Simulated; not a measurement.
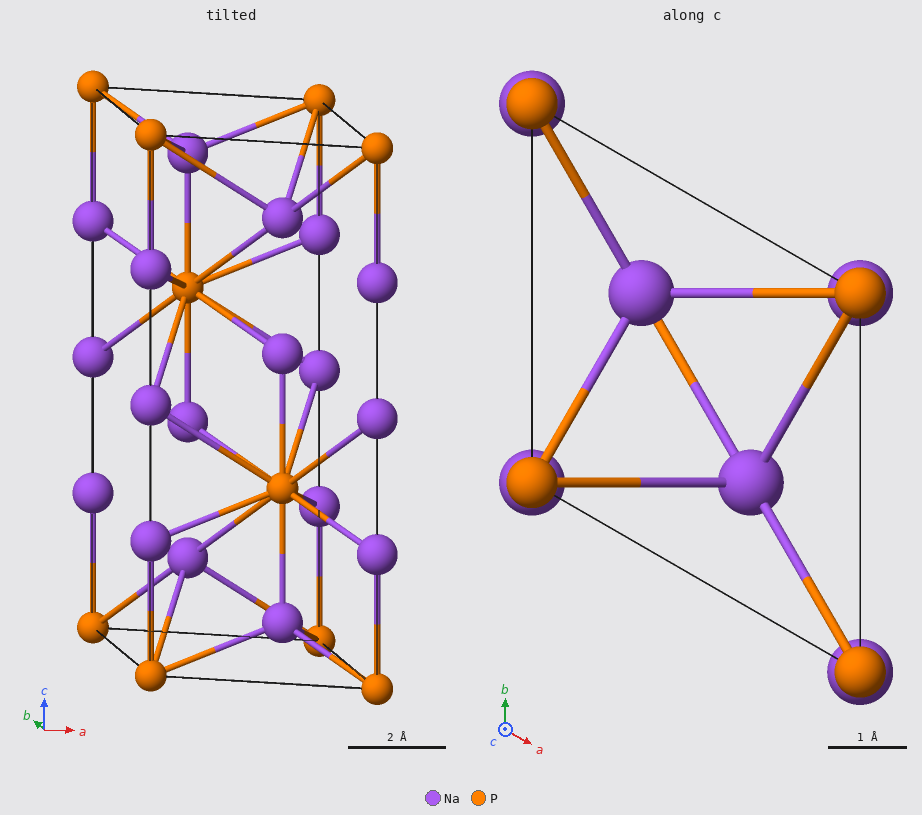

Drawn in the ball-and-stick manner and seen slightly off an axis and along the c axis. Atoms at the boundary of the conventional unit cell (the box) are drawn once for each face, edge or corner they touch.

Na₃P, space group R-3m (No. 166), a = 4.891 Å, b = 4.891 Å, c = 11.500 Å, α = 90.00°, β = 90.00°, γ = 120.00°. It derives from a structure type filled with these elements by a generator (whether the compound takes this form wasn't checked). The cell was then strained or its atoms displaced on purpose. An electronic-structure calculation with the program was run on it.

This one geometry was computed with an electronic-structure code (DFT, plane waves, PAW) at three levels of theory: PBE, r2SCAN and HSE06. It was relaxed with r2SCAN and then strained.

How does the band gap change with the level of theory?

PBE: a gap of 0.77 eV, direct; r2SCAN: a gap of 1.39 eV, direct; HSE06: a gap of 1.48 eV, direct.

Collect the results in a table.

| level | cutoff (eV) | k-mesh of the run's cell | gap (eV) | pressure (GPa) |
| --- | --- | --- | --- | --- |
| PBE | 420 | 6×6×6 | 0.77 | 2.4 |
| r2SCAN | 500 | 6×6×6 | 1.39 | 1.5 |
| HSE06 | 420 | 4×4×4 | 1.48 | 1.6 |

Gaps are taken on the k-mesh, the band path or extra points of each run.

Wall times with 4 atoms in the input: PBE single point, 7 s; r2SCAN single point, 17 s; HSE06 single point, 2.7 min. They ran on 2 threads (processor not recorded). Launch command: `dft run input.yaml --threads 2 --pin off --max-ram 2211MiB --backend cpu --events-out ev --progress --plain --runs-dir out`. The times give a sense of scale, and aren't a controlled comparison. The program was a development build.
